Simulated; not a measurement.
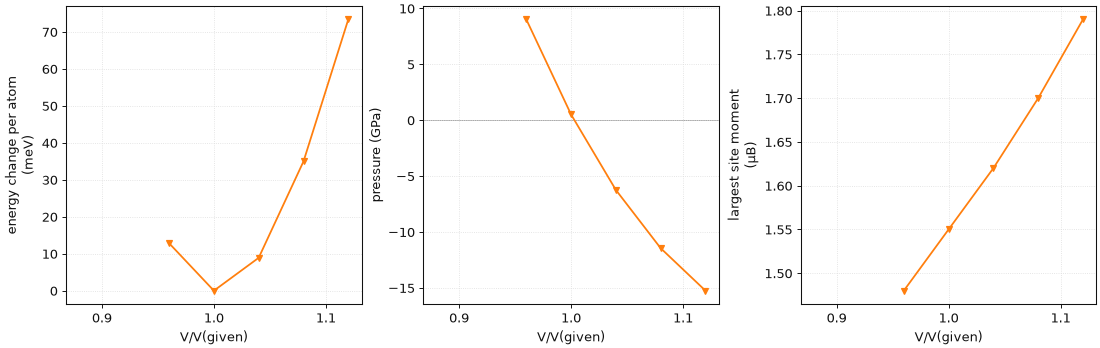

The picture above shows the energy change per atom, pressure and largest site moment against V/V(given) for Co, space group Pm-3m (No. 221).

Cell as given: a = 2.255 Å, b = 2.255 Å, c = 2.255 Å, α = 90.00°, β = 90.00°, γ = 90.00°; 1 atom.

How it was computed, with an electronic-structure code: plane-wave DFT, scalar-relativistic PAW made under PBE with cores redone for the functional, no dispersion; the given relaxed cell is scaled uniformly, energy at zero smearing counts from the unscaled cell, pressure at the given Fermi-Dirac smearing is positive in compression. Level: LDA, spin-polarised. The state reached is ferromagnetic.

wave cutoff 420 eV; smearing width 0.05 eV; k mesh 16×16×16.

V(given) is 11.47 Å³/atom.

The points at V/V(given) 0.88 and 0.92 are left out of the plot. What values does the calculation give there?

```json
{"V/V(given)": "0.88", "energy change per atom (meV)": "128", "pressure (GPa)": "33.60", "largest site moment (μB)": "1.33"}
{"V/V(given)": "0.92", "energy change per atom (meV)": "53", "pressure (GPa)": "19.75", "largest site moment (μB)": "1.40"}
```

Keep in mind: search for a lower magnetic state is off.

Run times: 7 timed runs behind this needed 2.1 to 2.9 s of wall time each (median 2.7 s), on 2 threads of Arm Neoverse V2. The hosts were shared, and the program was a development build.
